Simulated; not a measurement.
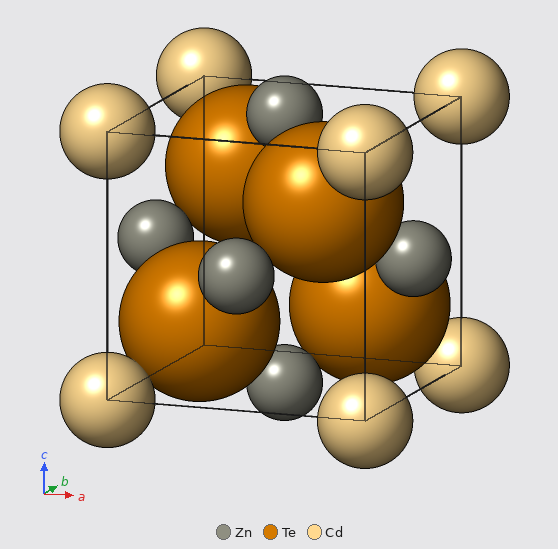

Space-filling drawing of the structure, looking slightly off an axis. The edges of the conventional unit cell are marked.

Zn₃CdTe₄, space group P-43m (No. 215), a = 6.226 Å, b = 6.226 Å, c = 6.226 Å, α = 90.00°, β = 90.00°, γ = 90.00°. Its origin is a structure type filled with these elements by a generator (whether the compound takes this form wasn't checked). Earlier steps of the study, as a rule a relaxation of our own, may have changed the cell and positions, so they can lie some per cent off the listed ones. A calculation with the program used it as input.

This one geometry was computed with an electronic-structure code (DFT, plane waves, PAW) at five levels of theory: r2SCAN, PBE with spin-orbit coupling, HSE06, PBE0 and PBE. It was relaxed beforehand with r2SCAN.

> How does the band gap change with the level of theory?

PBE with spin-orbit coupling: a gap of 0.73 eV, direct; PBE: a gap of 1.00 eV, direct; r2SCAN: a gap of 1.54 eV, direct; HSE06: a gap of 1.99 eV, direct; PBE0: a gap of 2.64 eV, direct.

> Collect the results in a table.

| level | cutoff (eV) | k-mesh of the run's cell | gap (eV) | pressure (GPa) |
| --- | --- | --- | --- | --- |
| r2SCAN | 500 | 4×4×4 | 1.54 | 0.0 |
| PBE with spin-orbit coupling | 420 | 4×4×4 | 0.73 | 1.4 |
| HSE06 | 420 | 2×2×2 | 1.99 | 0.8 |
| PBE0 | 420 | 2×2×2 | 2.64 | 0.7 |
| PBE | 420 | 4×4×4 | 1.00 | 1.3 |

Gaps are taken on the k-mesh, the band path or extra points of each run.

Cost: 5 timed runs behind this (inputs of 8 atoms) needed 5.8 to 43 s of wall time each (median 21 s), on 2 threads of AMD EPYC 7R13 (Zen 3), plus one NVIDIA H100 GPU for 3 of the runs. Among them: r2SCAN single point, 14 s on 2 threads; HSE06 single point, 43 s on one NVIDIA H100 GPU, with 2 threads. The times give a sense of scale, and aren't a controlled comparison. The hosts were shared, so the times are rough. The program was a development build.
